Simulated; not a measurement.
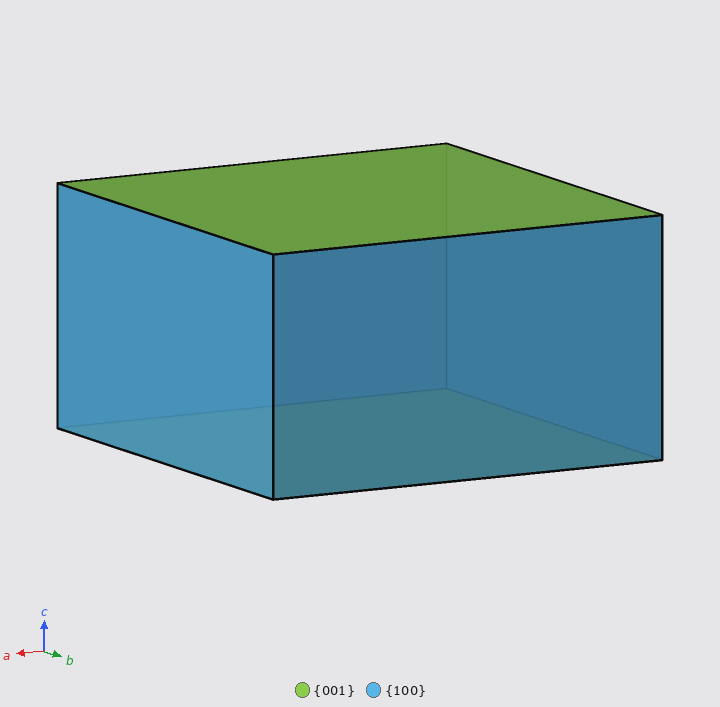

MgO, space group P4/mmm (No. 123), a = 2.829 Å, b = 2.829 Å, c = 5.050 Å, α = 90.00°, β = 90.00°, γ = 90.00°. BFDH (Bravais–Friedel–Donnay–Harker) growth shape, computed from the cell and space group alone: each face lies at a distance from the centre proportional to 1/d(hkl), with d taken for the first order that the space group does not extinguish. It ignores bonding, solvent and kinetics. Origin: the end point of a relaxation with the program, DFT PBE, scalar-relativistic, plane waves, PAW; the starting structure was generated, so it need not be a known form of this composition. Forms under 0.4 % of the area are left out.

**How many faces does the whole crystal have, by form?**

6 faces: 4 of {100} and 2 of {001}.

**Which form makes up most of the surface, and how much?**

{100}, with 4 faces and about 53 % of the area; its spacing is d = 2.829 Å.

**List the forms with their spacings and shares.**

```tsv
form	faces	d (Å)	share of area (%)
{100}	4	2.829	52.8
{001}	2	5.050	47.2
```

Run time: the PBE cell relaxation behind this (2 atoms in its input) took 5.1 s of wall time on one thread of Arm Neoverse V1, with a peak memory of 0.31 GiB. The host was shared with other jobs. The program was a development build.
